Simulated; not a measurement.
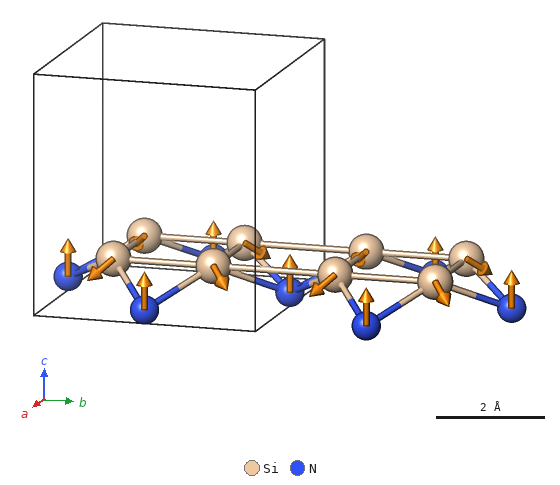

A relaxation of solid Si$_{2}$N (a generated structure, set up in P4mm) (coarse preliminary run). The starting structure is drawn; orange arrows show the displacements (the part carried along by the change of the cell is left out), 3 times their true length.

A ball-and-stick model of the cell of the calculation, repeated 1 × 2 × 1 with one cell outlined, seen slightly off an axis.

These are results of DFT PBE, scalar-relativistic, plane waves, PAW, not measurements.

Input
```yaml
crystal:
  lattice:
    - [4.32549875, 0.0, 0.0]
    - [0.0, 4.32549875, 0.0]
    - [0.0, 0.0, 4.61969046]
  atoms:
    - { symbol: Si, position: [0.72522579, 0.72522579, 0.19545592] }
    - { symbol: Si, position: [0.27477421, 0.27477421, 0.19545592] }
    - { symbol: Si, position: [0.27477421, 0.72522579, 0.19545592] }
    - { symbol: Si, position: [0.72522579, 0.27477421, 0.19545592] }
    - { symbol: "N", position: [0.5, 0.0, 0.05659128] }
    - { symbol: "N", position: [0.0, 0.5, 0.05659128] }
basis:
  ecutwfc: 420
kpoints:
  mp_grid: { grid: [4, 4, 4] }
hamiltonian:
  xc: pbe
scf:
  occupations: { method: gaussian, width: 0.1 }
  lower_state_search: "off"
output:
  forces: true
  stress: true
  eigenvalues: true
relax:
  adjacent_minimum: "off"
  f_tol: 0.04
  max_steps: 70
  cell: { stress_tol: 0.4 }
```

Command:
```bash
dft run input.yaml --threads 1 --pin off --max-ram 2048MiB --backend cpu --events-out ev --progress --plain --runs-dir out
```

Question: What did the optimiser do to the structure, and how much energy did it gain?

Answer: The largest moves relative to the cell, 0.25 Å, are those of N5 and N6. N5 goes along +c. Largest moves by element: N 0.25 Å, Si 0.22 Å. The drawn cell changes as follows: a = b 4.325 → 5.325 Å (+23.1 %), c 4.620 → 2.661 Å (−42.4 %); the volume changes by −12.7 %. Near-neighbour distances that change, for instance: Si1–Si1 4.620 → 2.661 Å, Si1–Si2 2.755 → 3.765 Å, Si1–Si3 1.948 → 2.662 Å, Si1–Si2 (another image) 3.074 → 3.765 Å. Bond angles that change, for instance: N5–Si1–N6 133.4° → 180.0°, Si1–N6–Si2 134.7° → 180.0°, Si1–N6–Si4 71.6° → 90.0°. The space group (tolerance 0.01 Å) goes from P4mm (No. 99) to P4/mmm (No. 123). After 18 accepted moves (22 points after the start) the energy has fallen by 1878 meV per atom. The largest force component goes from 9.2 to 0.00016 eV/Å. The pressure goes from 73.22 to −0.01 GPa. The line search rejected the trial step at point 16 of the run, counted from 0. The SCF was repeated 3 times at an unchanged geometry on a basis and grid sized afresh for the cell, which shifted the energy by 38.5 meV per atom at most.

The PBE cell relaxation behind this (6 atoms in its input) needed 58 s (wall time) on one thread of Intel Xeon Platinum 8488C (Sapphire Rapids), with a peak memory of 0.37 GiB. The host was shared with other jobs. The program was a development build.
